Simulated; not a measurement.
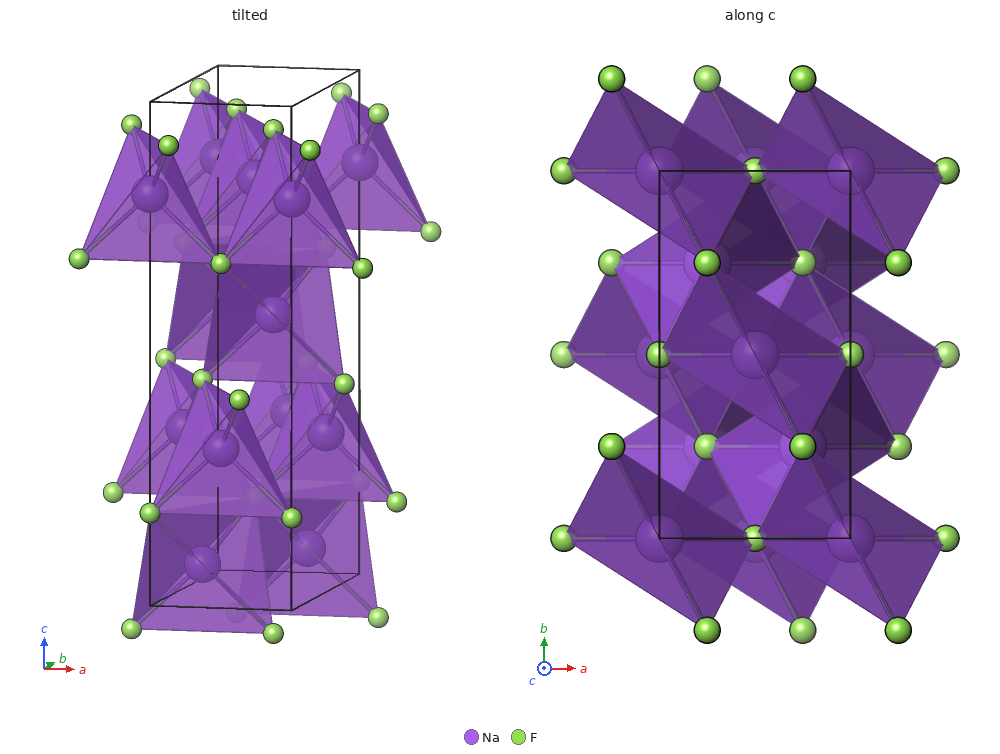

We look at a polyhedral model of the crystal slightly off an axis and along the c axis. The frame is the conventional unit cell; atoms at its boundary are shown with their periodic copies. A few atoms beyond the faces are included.

NaF, space group Fdd2 (No. 43), a = 3.300 Å, b = 6.349 Å, c = 11.485 Å, α = 90.00°, β = 90.00°, γ = 90.00°. The structure was taken from a structure type filled with these elements by a generator (whether the compound takes this form wasn't checked). Earlier steps of the study may have refined or changed the cell and positions. The program was used for an electronic-structure calculation on it.

This one geometry was computed with an electronic-structure code (DFT, plane waves, PAW) at four levels of theory: r2SCAN, LDA, HSE06 and PBE.

> Which level gives the highest pressure at this volume, and what does that say about its equilibrium volume?

Highest: PBE (0.0 GPa), which points to the largest equilibrium volume. Lowest, with the smallest volume: LDA (-4.5 GPa). Levels within 0.5 GPa of each other can't be told apart.

> How does the band gap change with the level of theory?

LDA: a gap of 5.08 eV, direct; PBE: a gap of 5.38 eV, direct; r2SCAN: a gap of 6.12 eV, direct; HSE06: a gap of 7.44 eV, direct.

> Collect the results in a table.

| level | cutoff (eV) | k-mesh of the run's cell | gap (eV) | pressure (GPa) |
| --- | --- | --- | --- | --- |
| r2SCAN | 500 | 8×8×8 | 6.12 | -2.3 |
| LDA | 420 | 8×8×8 | 5.08 | -4.5 |
| HSE06 | 420 | 6×6×6 | 7.44 | -1.3 |
| PBE | 420 | 8×8×8 | 5.38 | 0.0 |

Gaps are taken on the k-mesh, the band path or extra points of each run.

Wall times with 4 atoms in the input: LDA single point, 70 s; PBE single point, 70 s; r2SCAN single point, 2.2 min; HSE06 single point, 11 min. They ran on one thread of Arm Neoverse V2. Launch command: `dft run input.yaml --threads 1 --pin off --max-ram 3072MiB --backend cpu --events-out ev --progress --plain --runs-dir out`. Each time covers all that its run computed. The hosts were shared, and the program was a development build.
